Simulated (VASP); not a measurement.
## Ti₂Ga₃: geometry relaxation (part 2 of 5)

The same run, continued: Ti₂Ga₃ (P4/m, 10 atoms in the cell); Kohn-Sham DFT of a periodic cell, PBE, VASP PAW PBE potentials, recommended, no spin polarisation (VASP 6.6.1); cutoff 520 eV, 3×3×4 k-mesh, Gaussian smearing of 0.15 eV. The structure was built on a prototype by a generator; it need not be a known phase.

Geometry of the input (Å; fractional positions):
```
6.2800  0.0000  0.0000
0.0000  6.2800  0.0000
0.0000  0.0000  4.0200
Ti 0.8000  0.6000  0.0000
Ti 0.2000  0.4000  0.0000
Ti 0.4000  0.8000  0.0000
Ti 0.6000  0.2000  0.0000
Ga 0.0000  0.0000  0.0000
Ga 0.3000  0.1000  0.5000
Ga 0.7000  0.9000  0.5000
Ga 0.5000  0.5000  0.5000
Ga 0.9000  0.3000  0.5000
Ga 0.1000  0.7000  0.5000
```

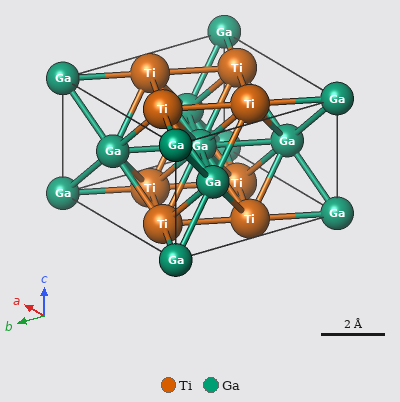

**Figure 1.** The starting structure (ball-and-stick view of the cell of the calculation, seen at an oblique angle).

## OSZICAR, continued
```
DAV:   1    -0.533551798058E+02   -0.19473E-01   -0.66717E-01  1849   0.626E+00    0.104E+00
RMM:   2    -0.533378698277E+02    0.17310E-01   -0.91109E-02  1693   0.196E+00    0.388E-01
RMM:   3    -0.533369825799E+02    0.88725E-03   -0.31020E-02  1725   0.925E-01    0.146E-01
RMM:   4    -0.533368460152E+02    0.13656E-03   -0.77821E-03  2020   0.499E-01    0.937E-02
RMM:   5    -0.533368460628E+02   -0.47603E-07   -0.24678E-03  1898   0.243E-01    0.377E-02
RMM:   6    -0.533369381006E+02   -0.92038E-04   -0.10687E-03  1316   0.129E-01    0.444E-02
RMM:   7    -0.533370273560E+02   -0.89255E-04   -0.58730E-04  1136   0.950E-02
  10 F= -.53337027E+02 E0= -.53303268E+02  d E =-.110847E-01
       N       E                     dE             d eps       ncg     rms          rms(c)
DAV:   1    -0.533411004559E+02   -0.41624E-02   -0.14318E-01  1868   0.291E+00    0.500E-01
RMM:   2    -0.533369577370E+02    0.41427E-02   -0.22171E-02  1687   0.950E-01    0.180E-01
RMM:   3    -0.533368301657E+02    0.12757E-03   -0.71958E-03  1717   0.442E-01    0.699E-02
RMM:   4    -0.533367786142E+02    0.51551E-04   -0.17176E-03  1825   0.234E-01    0.401E-02
RMM:   5    -0.533367868627E+02   -0.82485E-05   -0.65809E-04  1274   0.128E-01
  11 F= -.53336787E+02 E0= -.53303015E+02  d E =-.108442E-01
```

## Parts of OUTCAR
```
PREC = Normal
   ENCUT = 520
   EDIFF = 1E-4
   ISMEAR = 0
   LREAL = Auto
   LASPH = True
   NELM = 60
   ISIF = 3
   GGA = PE
   IBRION = 2
   NSW = 24
   EDIFFG = -0.08

 ion  position               nearest neighbor table
   1  0.800  0.600  0.000-   3 2.81   4 2.81   5 2.81   2 2.81   7 2.83   7 2.83   8 2.83   8 2.83
                             9 2.83  10 2.83   9 2.83  10 2.83
   2  0.200  0.400  0.000-   3 2.81   4 2.81   5 2.81   1 2.81   6 2.83   6 2.83   8 2.83   8 2.83
                             9 2.83  10 2.83   9 2.83  10 2.83
   3  0.400  0.800  0.000-   1 2.81   2 2.81   5 2.81   4 2.81  10 2.83  10 2.83   8 2.83   8 2.83
                             6 2.83   7 2.83   6 2.83   7 2.83
   4  0.600  0.200  0.000-   1 2.81   2 2.81   5 2.81   3 2.81   9 2.83   9 2.83   8 2.83   8 2.83
                             6 2.83   7 2.83   6 2.83   7 2.83
   5  0.000  0.000  0.000-   1 2.81   2 2.81   3 2.81   4 2.81   6 2.83   7 2.83   9 2.83  10 2.83
                             6 2.83   7 2.83   9 2.83  10 2.83
   6  0.300  0.100  0.500-   9 2.81  10 2.81   8 2.81   7 2.81   2 2.83   2 2.83   5 2.83   5 2.83
                             4 2.83   3 2.83   4 2.83   3 2.83
   7  0.700  0.900  0.500-   9 2.81  10 2.81   8 2.81   6 2.81   1 2.83   1 2.83   5 2.83   5 2.83
                             4 2.83   3 2.83   4 2.83   3 2.83
   8  0.500  0.500  0.500-   6 2.81   7 2.81   9 2.81  10 2.81   1 2.83   2 2.83   3 2.83   4 2.83
                             1 2.83   2 2.83   3 2.83   4 2.83
   9  0.900  0.300  0.500-   6 2.81   7 2.81   8 2.81  10 2.81   4 2.83   4 2.83   5 2.83   5 2.83
                             1 2.83   2 2.83   1 2.83   2 2.83
  10  0.100  0.700  0.500-   6 2.81   7 2.81   8 2.81   9 2.81   3 2.83   3 2.83   5 2.83   5 2.83
                             1 2.83   2 2.83   1 2.83   2 2.83

  LATTYP: Found a simple tetragonal cell.
 ALAT       =     6.2800000000
 C/A-ratio  =     0.6401273885

  Lattice vectors:

 A1 = (   6.2800000000,   0.0000000000,   0.0000000000)
 A2 = (   0.0000000000,   6.2800000000,   0.0000000000)
 A3 = (   0.0000000000,   0.0000000000,   4.0200000000)

Analysis of symmetry for initial positions (statically):
=====================================================================
 Subroutine PRICEL returns:
 Original cell was already a primitive cell.

 Routine SETGRP: Setting up the symmetry group for a
 simple tetragonal supercell.

 Subroutine GETGRP returns: Found  8 space group operations
 (whereof  8 operations were pure point group operations)
 out of a pool of 16 trial point group operations.

The static configuration has the point symmetry C_4h.

Analysis of symmetry for dynamics (positions and initial velocities):
=====================================================================
 Subroutine PRICEL returns:
 Original cell was already a primitive cell.

 Routine SETGRP: Setting up the symmetry group for a
 simple tetragonal supercell.

 Subroutine GETGRP returns: Found  8 space group operations
 (whereof  8 operations were pure point group operations)
 out of a pool of 16 trial point group operations.

The dynamic configuration has the point symmetry C_4h.

 Subroutine INISYM returns: Found  8 space group operations
 (whereof  8 operations are pure point group operations),
 and found     1 'primitive' translations

----------------------------------------------------------------------------------------

                                     Primitive cell

  volume of cell :     158.5424

  direct lattice vectors                    reciprocal lattice vectors
     6.280000000  0.000000000  0.000000000     0.159235669  0.000000000  0.000000000
     0.000000000  6.280000000  0.000000000     0.000000000  0.159235669  0.000000000
     0.000000000  0.000000000  4.020000000     0.000000000  0.000000000  0.248756219

  length of vectors
     6.280000000  6.280000000  4.020000000     0.159235669  0.159235669  0.248756219

  position of ions in fractional coordinates (direct lattice)
     0.800000000  0.600000000  0.000000000
     0.200000000  0.400000000  0.000000000
     0.400000000  0.800000000  0.000000000
     0.600000000  0.200000000  0.000000000
     0.000000000  0.000000000  0.000000000
     0.300000000  0.100000000  0.500000000
     0.700000000  0.900000000  0.500000000
     0.500000000  0.500000000  0.500000000
     0.900000000  0.300000000  0.500000000
     0.100000000  0.700000000  0.500000000

  ion indices of the primitive-cell ions
   primitive index   ion index
                 1           1
                 2           2
                 3           3
                 4           4
                 5           5
                 6           6
                 7           7
                 8           8
                 9           9
                10          10

----------------------------------------------------------------------------------------

 KPOINTS: Automatic mesh

Automatic generation of k-mesh.
 Grid dimensions read from file:
 generate k-points for:    3    3    4

 Generating k-lattice:

  Cartesian coordinates                     Fractional coordinates (reciprocal lattice)
     0.053078556  0.000000000  0.000000000     0.333333333  0.000000000  0.000000000
     0.000000000  0.053078556  0.000000000     0.000000000  0.333333333  0.000000000
     0.000000000  0.000000000  0.062189055     0.000000000  0.000000000  0.250000000

  Length of vectors
     0.053078556  0.053078556  0.062189055

  Shift w.r.t. Gamma in fractional coordinates (k-lattice)
     0.000000000  0.000000000  0.000000000

 Subroutine IBZKPT returns following result:
 ===========================================

 Found      9 irreducible k-points:

 Following reciprocal coordinates:
            Coordinates               Weight
  0.000000  0.000000  0.000000      1.000000
  0.333333  0.000000  0.000000      4.000000
  0.333333  0.333333  0.000000      4.000000
  0.000000  0.000000  0.250000      2.000000
  0.333333  0.000000  0.250000      8.000000
  0.333333  0.333333  0.250000      8.000000
  0.000000  0.000000  0.500000      1.000000
  0.333333  0.000000  0.500000      4.000000
  0.333333  0.333333  0.500000      4.000000
   k-points           NKPTS =      9   k-points in BZ     NKDIM =      9   number of bands    NBANDS=     75
   number of dos      NEDOS =    301   number of ions     NIONS =     10
   total plane-waves  NPLWV =  31104
   dimension x,y,z NGX =    36 NGY =   36 NGZ =   24
   dimension x,y,z NGXF=    72 NGYF=   72 NGZF=   48
   ions per type =               4   6
   NGX,Y,Z   is equivalent  to a cutoff of   9.53,  9.53,  9.93 a.u.
   NGXF,Y,Z  is equivalent  to a cutoff of  19.06, 19.06, 19.85 a.u.
 SYSTEM =  unknown system
   PREC   = normal    normal or accurate (medium, high low for compatibility)
   ISTART =      0    job   : 0-new  1-cont  2-samecut
   ICHARG =      2    charge: 1-file 2-atom 10-const
   ISPIN  =      1    spin polarized calculation?
   LNONCOLLINEAR =      F non collinear calculations
   LSORBIT =      F    spin-orbit coupling
   LASPH  =      T    aspherical Exc in radial PAW
   ENCUT  =  520.0 eV  38.22 Ry    6.18 a.u.  11.68 11.68  7.47*2*pi/ulx,y,z
   NELM   =     60;   NELMIN=  2; NELMDL= -5     # of ELM steps
   EDIFF  = 0.1E-03   stopping-criterion for ELM
   LREAL  =      T    real-space projection
   EDIFFG = -.8E-01   stopping-criterion for IOM
   NSW    =     24    number of steps for IOM
   IBRION =      2    ionic relax: 0-MD 1-quasi-New 2-CG
   NFREE  =      1    steps in history (QN), initial steepest desc. (CG)
   ISIF   =      3    stress and relaxation
   ISYM   =      2    0-nonsym 1-usesym 2-fastsym
   POTIM  = 0.5000    time-step for ionic-motion
   TEBEG  =    0.0;   TEEND  =   0.0 temperature during run
   PSTRESS=    0.0 pullay stress
   NELECT =     126.0000    total number of electrons
   NUPDOWN=      -1.0000    fix difference up-down
   EMIN   =  10.00;   EMAX   =-10.00  energy-range for DOS
   EFERMI =   0.00;   METHOD = LEGACY
   ISMEAR =     0;   SIGMA  =   0.15  broadening in eV -4-tet -1-fermi 0-gaus
   EFERMI_NEDOS =   21; number of points for ismear=-14 and -15
   IALGO  =     68    algorithm
   IMIX   =      4    mixing-type and parameters
     AMIX     =   0.40;   BMIX     =  1.00
     AMIX_MAG =   1.60;   BMIX_MAG =  1.00
  volume/ion in A,a.u.               =      15.85       106.99
  Fermi-wavevector in a.u.,A,eV,Ry     =   1.516410  2.865599 31.286577  2.299499
  Thomas-Fermi vector in A             =   2.625803
   LORBIT       =      0    0 simple, 1 ext, 2 COOP (PROOUT), +10 PAW based schemes
   GGA     = PE    functional components
   LHFCALC =     F    Hartree Fock is set to
   AEXX    =    0.0000 exact exchange contribution
   IVDW    =     0    specifies the selected vdW correction
   LEPSILON=     F    determine dielectric tensor
   LRPA    =     F    only Hartree local field effects (RPA)
 conjugate gradient relaxation of ions
 non-spin polarized calculation
 RMM-DIIS sequential band-by-band and
 Gauss-broadening in eV      SIGMA  =   0.15
  energy-cutoff  :      520.00
  volume of cell :      158.54
 maximum number of plane-waves:      4295
   NGX = 23   NGY = 23   NGZ = 15

--------------------------------------- Ionic step        1  -------------------------------------------

 number of electron     126.0000115 magnetization

 Free energy of the ion-electron system (eV)
  ---------------------------------------------------
  ext. energy  EPLUGINS =         0.00000000
  ---------------------------------------------------
  free energy    TOTEN  =       -52.74361944 eV

  energy without entropy =      -52.68532897  energy(sigma->0) =      -52.71447421

------------------------ aborting loop because EDIFF is reached ----------------------------------------

  FORCE on cell =-STRESS in cart. coord.  units (eV):
  Direction    XX          YY          ZZ          XY          YZ          ZX
  --------------------------------------------------------------------------------------
  -------------------------------------------------------------------------------------
  Total        0.3059246      0.3059246     -0.2931245      0.0000001      0.0000000      0.0000000
  in kB        3.0915738      3.0915738     -2.9622208      0.0000009      0.0000000      0.0000000
  external PRESSURE =       1.0736422 kB  Pullay stress =       0.0000000 kB

 VOLUME and BASIS-vectors are now :
 -----------------------------------------------------------------------------
  energy-cutoff  :      520.00
  volume of cell :      158.54
      direct lattice vectors                 reciprocal lattice vectors
     6.280000000  0.000000000  0.000000000     0.159235669  0.000000000  0.000000000
     0.000000000  6.280000000  0.000000000     0.000000000  0.159235669  0.000000000
     0.000000000  0.000000000  4.020000000     0.000000000  0.000000000  0.248756219

 POSITION                                       TOTAL-FORCE (eV/Angst)
 -----------------------------------------------------------------------------------
      5.02400      3.76800      0.00000         0.324617      1.403757      0.000000
      1.25600      2.51200      0.00000        -0.324617     -1.403757     -0.000000
      2.51200      5.02400      0.00000        -1.403757      0.324617     -0.000000
      3.76800      1.25600      0.00000         1.403757     -0.324617      0.000000
      0.00000      0.00000      0.00000        -0.000000     -0.000000      0.000000
      1.88400      0.62800      2.01000         0.399562      0.204377     -0.000000
      4.39600      5.65200      2.01000        -0.399562     -0.204377      0.000000
      3.14000      3.14000      2.01000        -0.000000     -0.000000      0.000000
      5.65200      1.88400      2.01000        -0.204377      0.399562      0.000000
      0.62800      4.39600      2.01000         0.204377     -0.399562     -0.000000
 -----------------------------------------------------------------------------------
    total drift:                                0.000000      0.000000      0.000000

  FREE ENERGIE OF THE ION-ELECTRON SYSTEM (eV)
  ---------------------------------------------------
  free  energy   TOTEN  =       -52.7436194439 eV

  energy  without entropy=      -52.6853289735  energy(sigma->0) =      -52.71447421

--------------------------------------- Ionic step        2  -------------------------------------------

 number of electron     126.0000011 magnetization

------------------------ aborting loop because EDIFF is reached ----------------------------------------

  FORCE on cell =-STRESS in cart. coord.  units (eV):
  Direction    XX          YY          ZZ          XY          YZ          ZX
  --------------------------------------------------------------------------------------
  -------------------------------------------------------------------------------------
  Total       -0.1699953     -0.1699953     -0.4353550      0.0000002      0.0000000     -0.0000000
  in kB       -1.7152829     -1.7152829     -4.3928095      0.0000020      0.0000000     -0.0000000
  external PRESSURE =      -2.6077917 kB  Pullay stress =       0.0000000 kB

 VOLUME and BASIS-vectors are now :
 -----------------------------------------------------------------------------
  energy-cutoff  :      520.00
  volume of cell :      158.79
      direct lattice vectors                 reciprocal lattice vectors
     6.289268409 -0.000000003  0.000000000     0.159001005 -0.000000000  0.000000000
     0.000000003  6.289268409  0.000000000     0.000000000  0.159001005  0.000000000
    -0.000000000  0.000000000  4.014315275    -0.000000000  0.000000000  0.249108486

 POSITION                                       TOTAL-FORCE (eV/Angst)
 -----------------------------------------------------------------------------------
      5.04710      3.84138      0.00000         0.139474      0.819231      0.000000
      1.24217      2.44789      4.01432        -0.139474     -0.819231     -0.000000
      2.44789      5.04710      4.01432        -0.819231      0.139474     -0.000000
      3.84138      1.24217      0.00000         0.819231     -0.139474      0.000000
      6.28927      6.28927      0.00000         0.000000      0.000000     -0.000000
      1.90608      0.63880      2.00716         0.406323      0.135022      0.000000
      4.38318      5.65047      2.00716        -0.406323     -0.135022     -0.000000
      3.14463      3.14463      2.00716         0.000000      0.000000     -0.000000
      5.65047      1.90608      2.00716        -0.135022      0.406323     -0.000000
      0.63880      4.38318      2.00716         0.135022     -0.406323      0.000000
 -----------------------------------------------------------------------------------
    total drift:                                0.000000      0.000000      0.000000

  FREE ENERGIE OF THE ION-ELECTRON SYSTEM (eV)
  ---------------------------------------------------
  free  energy   TOTEN  =       -53.0964638080 eV

  energy  without entropy=      -53.0346842894  energy(sigma->0) =      -53.06557405

--------------------------------------- Ionic step        3  -------------------------------------------

 number of electron     126.0000090 magnetization

------------------------ aborting loop because EDIFF is reached ----------------------------------------

  FORCE on cell =-STRESS in cart. coord.  units (eV):
  Direction    XX          YY          ZZ          XY          YZ          ZX
  --------------------------------------------------------------------------------------
  -------------------------------------------------------------------------------------
  Total        0.4332801      0.4332801      0.1273485      0.0000001      0.0000000     -0.0000000
  in kB        4.3602040      4.3602040      1.2815397      0.0000008      0.0000000     -0.0000000
  external PRESSURE =       3.3339826 kB  Pullay stress =       0.0000000 kB

 VOLUME and BASIS-vectors are now :
```

Time and hardware: the PBE cell relaxation behind this (10 atoms in its input) took 4.2 min on 2 MPI ranks of Intel Xeon Platinum 8488C (Sapphire Rapids). Launch command: `mpirun -np 2 vasp_std > vasp.out`. The host was shared with other jobs, which can slow a run.
